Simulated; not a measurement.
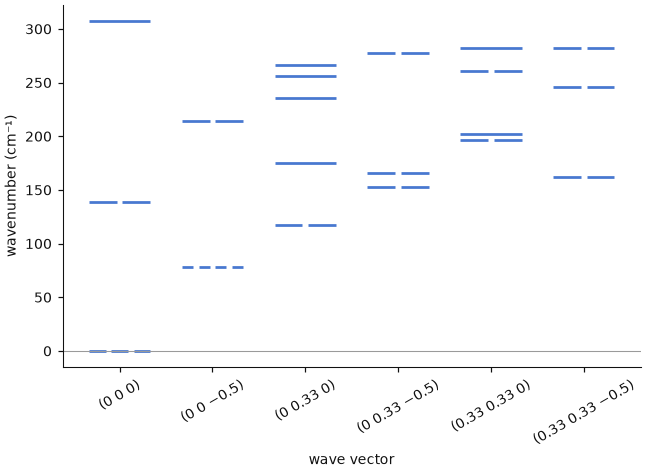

Plotted: phonon frequencies at several wave vectors (in fractions of the reciprocal vectors of the given cell). Imaginary frequencies are drawn as negative.

Method: harmonic phonon frequencies at the irreducible points of a q mesh with atoms at rest in the given cell, q in fractions of the reciprocal cell vectors, no long-range term at q = 0, imaginary frequencies are negative, the first points where there are many; plane waves with PAW datasets. Level: PBE, no spin polarisation.

> For which of these solids was it computed?
A. Al, P6_3/mmc (No. 194), 16.7 Å³/atom
B. Ba, P6_3/mmc (No. 194), 64.3 Å³/atom
C. LiF, Fm-3m (No. 225), 8.4 Å³/atom

A, Al: modes from 0.0 to 307.4 cm⁻¹. The others give: LiF, modes from 0.0 to 603.2 cm⁻¹; Ba, modes from 0.0 to 70.2 cm⁻¹.

For Al, limits of the calculation: levels loosely converged; metal sensitive to the k mesh; structure snapped to symmetry.

For Ba, limits of the calculation: metal sensitive to the k mesh.

Run times: 3 timed runs behind this (PBE phonon) needed 2 to 7 min of wall time each, on one thread of Arm Neoverse V1 or Arm Neoverse V2. The hosts were shared, so the times are rough. The program was a development build.
